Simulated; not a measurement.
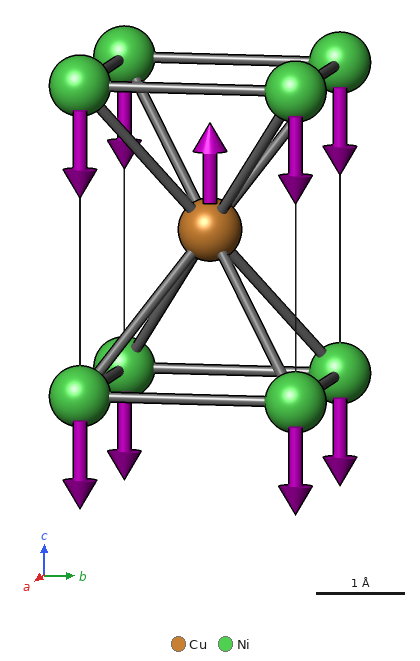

One vibrational mode of crystalline CuNi (a generated structure) at the zone centre. The purple arrows give the relative displacements of the atoms. A ball-and-stick model of the cell of the calculation, seen slightly off an axis.

Method: DFT PBE, scalar-relativistic, plane waves, PAW.

Input
```yaml
crystal:
  lattice:
    - [2.519220716, 0.0, 0.0]
    - [0.0, 2.519220716, 0.0]
    - [0.0, 0.0, 3.588440261]
  atoms:
    - { symbol: Cu, position: [0.5, 0.5, 0.5] }
    - { symbol: Ni, position: [0.0, 0.0, 0.0] }
basis:
  ecutwfc: 420
kpoints:
  mp_grid: { grid: [22, 22, 16] }
hamiltonian:
  xc: pbe
scf:
  occupations: { method: fermi_dirac, width: 0.15 }
output:
  eigenvalues: true
phonons:
  method: dfpt
  eigenvectors: true
```

Launched with:
```bash
dft run input.yaml --threads 1 --pin off --max-ram 2560MiB --backend cpu --events-out ev --progress --plain --runs-dir out
```

The frequencies depend somewhat on the k-mesh and the smearing.

Describe the mode and give its frequency.

Answer. This is the A₂u mode at 269 cm⁻¹, the highest optical level, infrared-active by symmetry. The Ni sublattice moves against the Cu sublattice, along c; the kinetic energy is shared as Ni 52 %, Cu 48 %. In this calculation the crystal has no gap, so free carriers would screen its infrared response.

Run time: the PBE phonon run behind this took 17 min of wall time on one thread of AMD EPYC (Zen 3), with a peak memory of 1.7 GiB. The host was shared with other jobs. The program was a development build.
